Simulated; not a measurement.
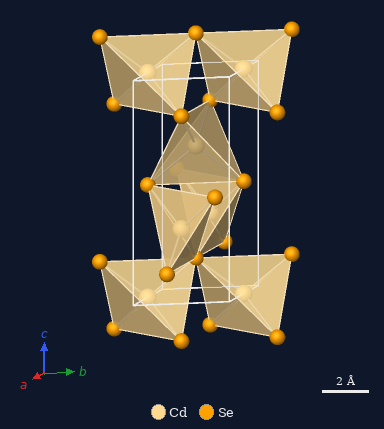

Structure drawing (polyhedral), viewed slightly off an axis. The box is the conventional unit cell; atoms on or close to its faces, edges and corners are drawn wherever they repeat. Some atoms of the next cells are drawn as well. Cell: a = 4.29 Å, b = 4.29 Å, c = 9.94 Å, α = 90.00°, β = 90.00°, γ = 120.00°.

The initial geometry was a structure type filled with these elements by a generator (whether the compound takes this form wasn't checked). Earlier steps of the study may have refined or changed the cell and positions. It went into a calculation with the program.

### Give a description of the structure.

The structure is one of CdSe. Space group: P6_422 (No. 181). Lattice: primitive hexagonal. The cell comprises 3 formula units: 3 Cd, 3 Se. The Cd atoms are each bonded to four Se at about 2.7 Å. About every Se there are four Cd at about 2.7 Å. The bonds build a three-dimensional framework.

Calculation details: unnamed code, DFT PBE, scalar-relativistic, plane waves, PAW; a basis cut at 420 eV, k-points on a 12×12×4 grid, Gaussian smearing of 0.1 eV, no spin polarisation.

### What does the calculation say: metal or gapped?

No gap: in this calculation bands cross the Fermi level.

### Give the Bader charge of each element.

Cd +0.73 e; Se -0.73 e.

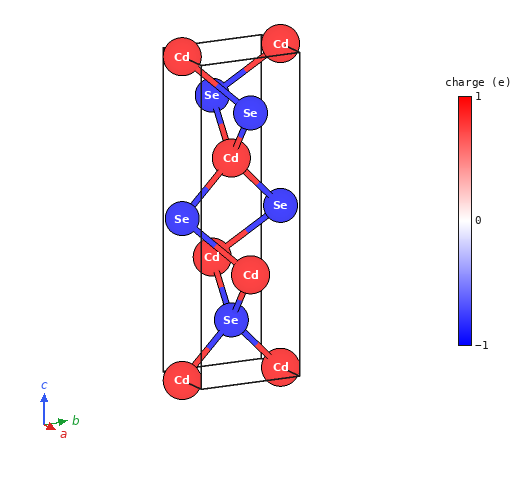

The atoms coloured by those charges. The run's cell of 6 atoms is drawn.

### Is the structure relaxed at this level of theory?

Yes. All forces vanish to within 0.01 eV/Å. The pressure is 0.0 GPa, close to zero.

The PBE single point behind this (6 atoms in its input) took 4.6 min of wall time on one thread of Arm Neoverse V1, with a peak memory of 1 GiB. Command: `dft run input.yaml --threads 1 --pin off --max-ram 2560MiB --backend cpu --events-out ev --progress --plain --runs-dir out`. The host was shared with other jobs. The program was a development build.
